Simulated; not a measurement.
Consider CdO.

The calculation's input:

```
crystal:
  lattice:
    - [0.0, 2.5357177745, 2.5357177745]
    - [2.5357177745, 0.0, 2.5357177745]
    - [2.5357177745, 2.5357177745, 0.0]
  atoms:
    - { symbol: Cd, position: [0.0, 0.0, 0.0] }
    - { symbol: O, position: [0.25, 0.25, 0.25] }
kpoints:
  mp_grid: { grid: [8, 8, 8] }
  band_path:
    path:
      - [0.0, 0.0, 0.0]
      - [-0.5, -0.5, 0.0]
      - [-0.375, -0.375, 0.25]
      - [-0.375, 0.0, 0.375]
      - [0.0, 0.0, 0.5]
      - [-0.5, -0.25, 0.25]
    npoints: 1
hamiltonian:
  xc: pbe
scf:
  occupations: { method: fermi_dirac, width: 0.02 }
  n_extra_bands: 4
output:
  forces: true
  stress: true
  eigenvalues: true
  write_density: true
  write_potential: true
  elf: true
  volumetric_format: npy
```

Run with:

```sh
dft run input.yaml --threads 4 --pin off --max-ram 4608MiB --backend cpu --events-out ev --progress --plain --runs-dir out
```

Below, planes, directions and counts refer to the conventional cell (a = 5.07 Å, b = 5.07 Å, c = 5.07 Å, α = 90.00°, β = 90.00°, γ = 90.00°).

Space group F-43m; started from the zincblende prototype, which need not be the ambient phase; computed pressure about 4 GPa in this cell.

Computed with DFT, PBE, plane waves, PAW.

What will maps of the valence pseudo-density and electron localisation function show?

Cd–O (2.20 Å): the density is about 0.5 e/Å³ at the midpoint; the ELF peaks at about 0.85 in the valence shell of O, 0.6 Å from its nucleus, and drops to about 0.10 between the two atoms; no localised pair shows between them.

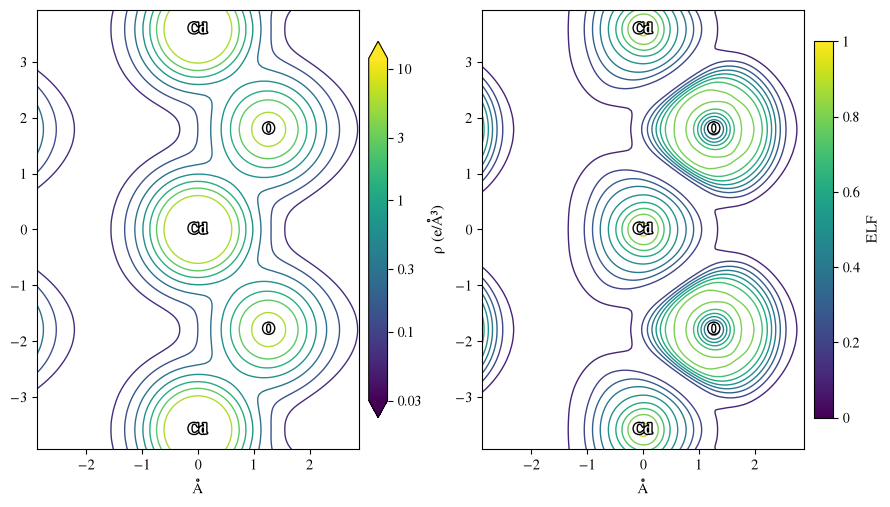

Computed valence pseudo-density and electron localisation function on the (101) plane of the conventional cell, in this order. 

The PBE single point behind this (2 atoms in its input) took 0.91 s of wall time on 4 threads of AMD EPYC 7R43 (Zen 3), with a peak memory of 0.35 GiB. The host was shared with other jobs. The program was a development build.
